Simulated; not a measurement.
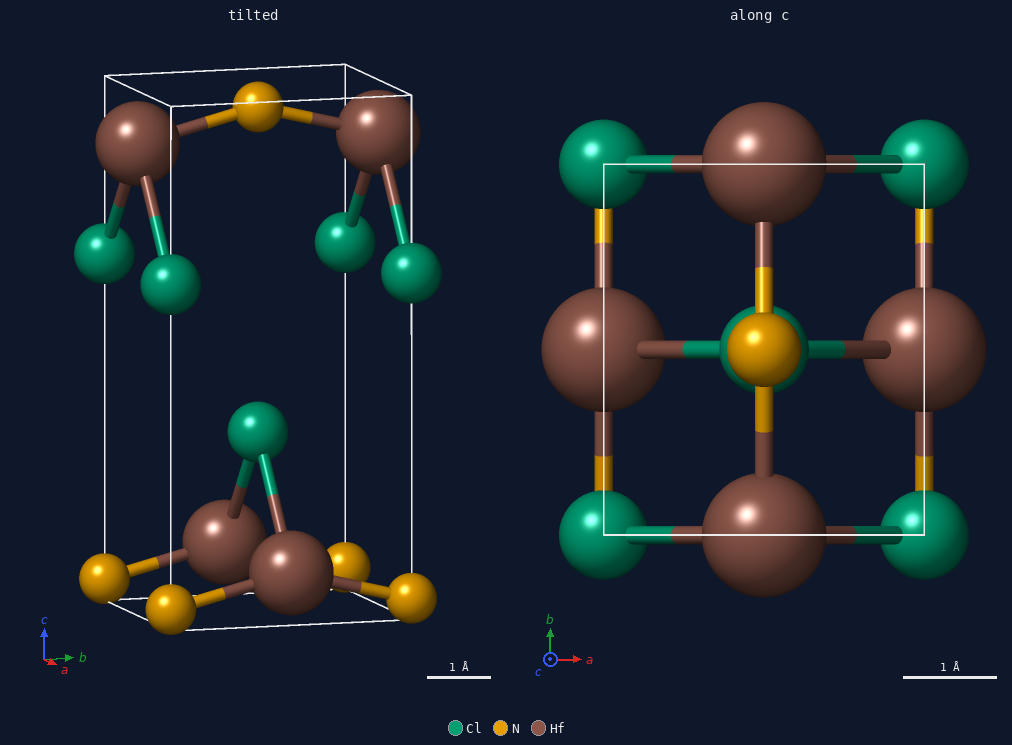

A ball-and-stick rendering, viewed slightly off an axis and along the c axis. The edges of the conventional unit cell are marked. Cell: a = 3.48 Å, b = 4.02 Å, c = 8.44 Å, α = 90.00°, β = 90.00°, γ = 90.00°.

Provenance: a generated cell, made by putting these elements into a known structure type (the compound may or may not exist in this form); not relaxed. It was run through an electronic-structure code as a DFT input.

### State composition, symmetry and coordination.

Formula: HfNCl. The atoms follow space group Pmmn (No. 59); the Bravais lattice is primitive orthorhombic. Cell content 2 Hf, 2 N, 2 Cl; Z = 2. The coordination shell of Cl holds two Hf in a bent arrangement at about 2.7 Å. The N atoms are each bonded to four Hf at about 2.1 Å. The neighbours of Hf are four N, four Hf and two Cl (about 2.1 Å to N, 3.1 Å to Hf, 2.7 Å to Cl). Some metal-metal contacts may not be counted. The contacts within bonding distance build HfNCl layers parallel to (001).

Level of theory: DFT, PAW plane waves, r2SCAN. Settings were an energy cutoff of 500 eV, k-points about 0.26 Å⁻¹ apart, Fermi-Dirac smearing of 0.024 eV, no spin polarisation.

### What does the calculation say: metal or gapped?

A semiconductor at this level, with a gap of 2.50 eV on the k-mesh.

### What does a Bader analysis give?

Hf +2.45 e; N -1.75 e; Cl -0.70 e.

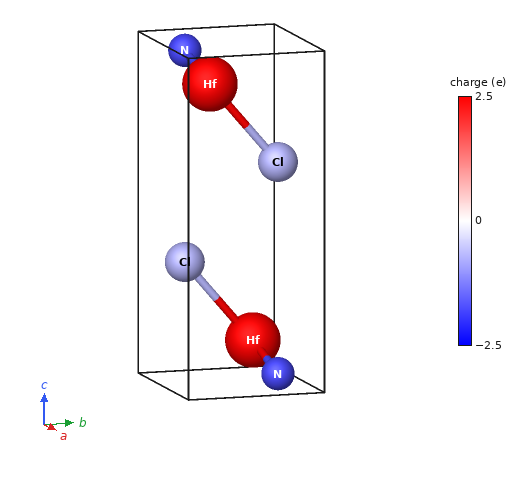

The atoms coloured by those charges. The run's cell of 6 atoms is drawn, so axes and origin can differ from the first picture.

### Has the structure come to rest?

No. The largest force is 2.15 eV/Å, on Hf. The pressure is 3.5 GPa. The stress isn't hydrostatic: its largest component is 10.5 GPa in size.

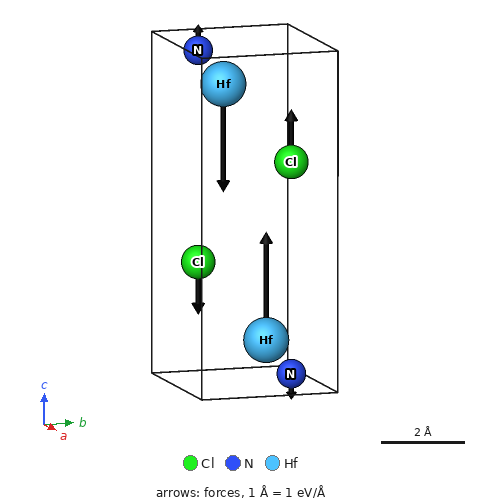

The forces as arrows. The run's cell of 6 atoms is drawn, so axes and origin can differ from the first picture.

The run behind this (6 atoms in its input) took 59 s on one thread (processor not recorded). Launch command: `dft run input.yaml --threads 1 --pin off --max-ram 2560MiB --backend cpu --events-out ev --progress --plain --runs-dir out`. The program was a development build.
